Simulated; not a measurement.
AlIn2N3

```
CELL_PARAMETERS angstrom
5.84006 0.00000 0.00000
-2.92003 5.05764 0.00000
0.00000 0.00000 2.99202
ATOMIC_POSITIONS crystal
Al 0.00000 0.00000 0.00000
In 0.33333 0.66667 0.00000
In 0.66667 0.33333 0.00000
N 0.50000 0.00000 0.50000
N 0.00000 0.50000 0.50000
N 0.50000 0.50000 0.50000
```

Space group P6/mmm; a cell that goes back to a database of computed crystals (as listed there, or changed since), not necessarily the ambient phase; started from the YB2Ru3-191 prototype, which need not be the ambient phase.

The calculation used DFT, r2SCAN+rVV10, plane waves, PAW.

Predict the valence pseudo-density and electron localisation function between the atoms.

Answer. In–N (2.25 Å): ρ is about 0.46 e/Å³ halfway; the ELF peaks at about 0.85 in the valence shell of N, 0.6 Å from its nucleus, and is about 0.20 at the midpoint; no localised pair shows between them.
In–In (2.99 Å): ρ is about 0.17 e/Å³ halfway; the ELF is about 0.10 at the midpoint; no localised pair shows between them.
Al–Al (2.99 Å): ρ at the midpoint is about 0.16 e/Å³; the ELF peaks at about 0.90 between the atoms.

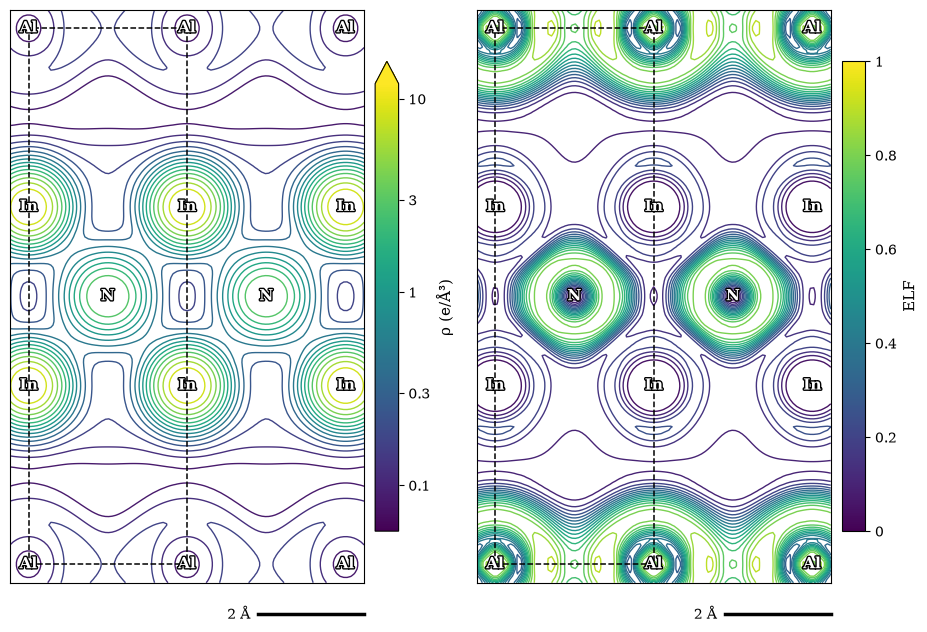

Computed valence pseudo-density and electron localisation function on the (110) plane of the conventional cell, in this order. 

The density is the valence pseudo-density of a PAW calculation; it isn't the true density close to the nuclei.

Run time: the r2SCAN+rVV10 single point behind this (6 atoms in its input) needed 12 s of wall time on 2 threads of Arm Neoverse V2, with a peak memory of 0.68 GiB. Command: `dft run input.yaml --threads 2 --pin off --max-ram 2211MiB --backend cpu --events-out ev --progress --plain --runs-dir out`. The host was shared with other jobs. The program was a development build.
